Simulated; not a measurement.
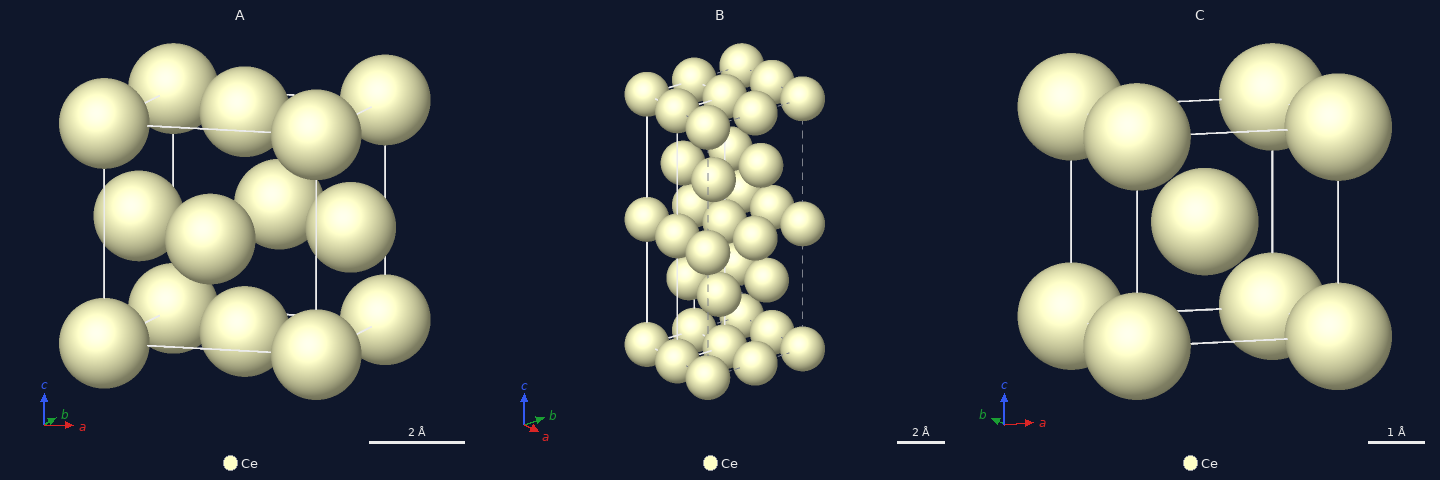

Three structures of Ce, each relaxed to rest (conventional cells in solid outline, small ones repeated, each panel with its own scale). Method: DFT PBE, scalar-relativistic, plane waves, PAW, without spin polarisation (spin-restricted runs, not always the ground states).

> Name the structure in each panel.

A: face-centred cubic (Cu type), Fm-3m; B: double hexagonal close-packed (α-La type), P6_3/mmc; C: body-centred cubic (W type), Im-3m.

> Which of these is lowest in energy, and how far above it do the others lie?

A, then B (+44 meV/atom) and C (+227 meV/atom), energies at zero smearing.

> Collect the results in a table.

| panel | structure | E − E(lowest) (meV/atom) | volume (Å³/atom) | gap (eV) |
| --- | --- | --- | --- | --- |
| A | Fm-3m | 0 | 26.4 | metal |
| B | P6_3/mmc | 44 | 27.0 | metal |
| C | Im-3m | 227 | 27.2 | metal |

Some of these may be structure types tried for this composition rather than known phases, and the most stable form need not be among them. Gaps are taken on the k-mesh, the band path or extra points of each run.

Cost: 3 timed runs behind this (PBE single point) needed 1.1 to 8.6 s of wall time each, on 2 threads (processor not recorded). The program was a development build.
